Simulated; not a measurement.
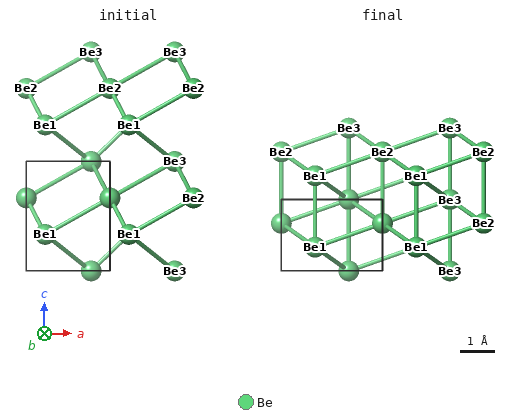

The structure of a crystal of Be (built on the trigonal selenium_152 type) (coarse preliminary run) before (left) and after (right) a relaxation, at one scale.

A ball-and-stick model of the cell of the calculation, repeated 2 × 1 × 2 with one cell outlined, seen along the b axis.

Case: trigonal selenium type (P3_121, No. 152).

Method: DFT PBEsol, scalar-relativistic, plane waves, PAW.

The input:
```yaml
crystal:
  lattice:
    - [2.9132112873, 0.0, 0.0]
    - [-1.4566056437, 2.5229149814, 0.0]
    - [0.0, 0.0, 3.3051357248]
  atoms:
    - { symbol: Be, position: [0.2254, 0.0, 0.3333333333] }
    - { symbol: Be, position: [0.0, 0.2254, 0.6666666667] }
    - { symbol: Be, position: [0.7746, 0.7746, 0.0] }
basis:
  ecutwfc: 420
kpoints:
  mp_grid: { grid: [6, 6, 6] }
hamiltonian:
  xc: pbesol
scf:
  occupations: { method: gaussian, width: 0.1 }
  lower_state_search: "off"
output:
  forces: true
  stress: true
  eigenvalues: true
relax:
  adjacent_minimum: "off"
  f_tol: 0.04
  max_steps: 70
  cell: { stress_tol: 0.4 }
```

What changed between the two?

After 11 accepted moves (14 points after the start) the energy has fallen by 2176 meV per atom. The largest force component goes from 8.3 to under 0.0001 eV/Å. The pressure goes from 54.19 to 0.02 GPa. The line search rejected the trial step at point 9 of the run, counted from 0. The SCF was repeated twice at an unchanged geometry on a basis and grid sized afresh for the cell, which shifted the energy by 2.8 meV per atom at most. The largest moves relative to the cell, 0.38 Å, are those of Be1, Be2 and Be3. Be3 goes along [−1 −1 0]. The volume changes by −4.5 %, with a = b 2.913 → 3.525 Å (+21.0 %), c 3.305 → 2.156 Å (−34.8 %). Near-neighbour distances that change, for instance: Be1–Be1 3.305 → 2.156 Å, Be1–Be2 1.583 → 2.158 Å, Be1–Be2 (another image) 2.292 → 2.158 Å. Bond angles that change, for instance: Be2–Be1–Be3 103.1° → 70.5°, Be2–Be1–Be2 78.9° → 109.5°, Be2–Be1–Be3 99.0° → 70.5°. The space group (tolerance 0.01 Å) goes from P3_121 (No. 152) to Im-3m (No. 229).

The PBEsol cell relaxation behind this (3 atoms in its input) took 14 s on one thread (processor not recorded). The program was a development build.
